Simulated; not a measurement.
# In3SbAs4: what the fields show

Input file:

```
crystal:
  lattice:
    - [-3.1044306094, 3.1044306094, 6.1829570303]
    - [3.1044306094, -3.1044306094, 6.1829570303]
    - [3.1044306094, 3.1044306094, -6.1829570303]
  atoms:
    - { symbol: In, position: [0.5, 0.5, 0.0] }
    - { symbol: In, position: [0.75, 0.25, 0.5] }
    - { symbol: In, position: [0.25, 0.75, 0.5] }
    - { symbol: Sb, position: [0.0, 0.0, 0.0] }
    - { symbol: As, position: [0.6113725451, 0.1311525477, 0.0] }
    - { symbol: As, position: [0.1311525477, 0.6113725451, 0.0] }
    - { symbol: As, position: [0.3886274549, 0.3886274549, 0.5197800026] }
    - { symbol: As, position: [0.8688474523, 0.8688474523, 0.4802199974] }
kpoints:
  mp_grid: { grid: [6, 6, 6] }
hamiltonian:
  xc: r2scan
  dispersion: rvv10
scf:
  occupations: { method: fermi_dirac, width: 0.03 }
relax:
  f_tol: 0.01
  cell: {}
  max_steps: 120
output:
  write_density: true
  write_potential: true
  elf: true
  volumetric_format: npy
```

Launched as:

```sh
dft run input.yaml --threads 4 --pin off --max-ram 4608MiB --backend cpu --events-out ev --progress --plain --runs-dir out
```

Below, planes, directions and counts refer to the conventional cell (a = 6.21 Å, b = 6.21 Å, c = 12.38 Å, α = 90.00°, β = 90.00°, γ = 90.00°).

The fields are those of the run's last geometry, not of the input's.

Space group I-42m; a cell that goes back to a database of computed crystals (as listed there, or changed since), not necessarily the ambient phase; started from the Li3SbS4-121 prototype, which need not be the ambient phase.

Computed with DFT, r2SCAN+rVV10, plane waves, PAW.

The density is the valence pseudo-density of a PAW calculation; it isn't the true density close to the nuclei.

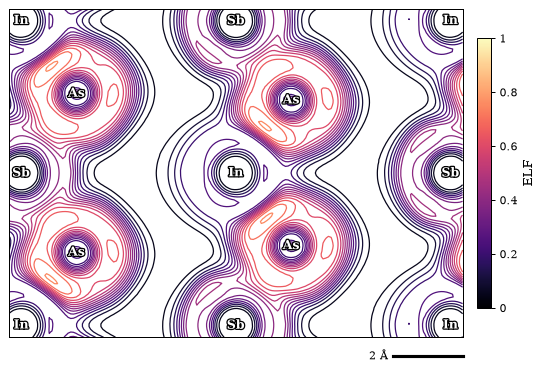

Figure 1. ELF on the (11̄0) plane of the conventional cell.

Q: Read the bonding off the picture.

A:
- The section cuts through In, Sb and As sites.
- In–As (2.64 Å): the ELF peaks at about 0.75 between the atoms, as expected for localised, covalent bonding.
- Sb–As (2.79 Å): the ELF is about 0.60 at the midpoint.

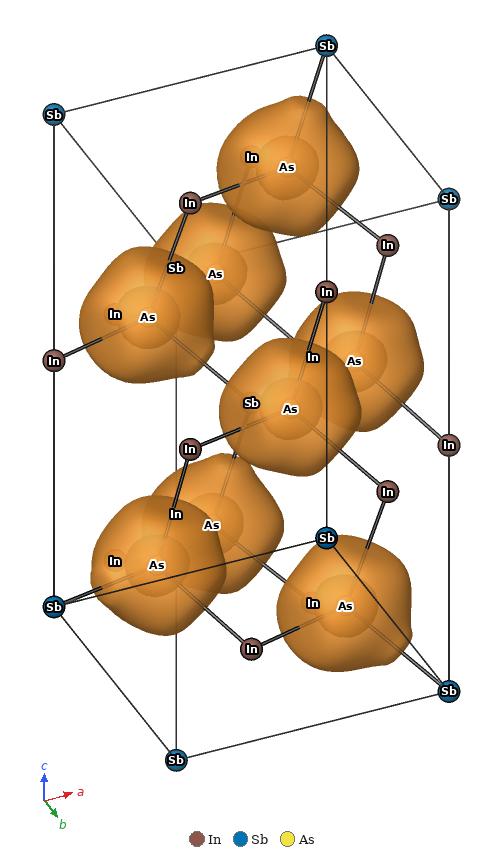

Figure 2. Isosurface of the ELF at 0.55 (orange), seen at an oblique angle. Core shells and regions of very low density are left out. Sticks mark near contacts.

Q: Describe the localisation domains.

A: At this value the surface marks out eight regions on As in which the atom's valence shell and bonds are merged, counted in one cell of 16 atoms. Any copies at cell faces, edges or corners count once.

The r2SCAN+rVV10 relaxation behind this (8 atoms in its input) needed 4.4 min (wall time) on 4 threads of Intel Xeon at 2.5 GHz (Skylake/Cascade Lake), with a peak memory of 1.9 GiB. The host was shared, so the time is rough. The program was a development build.
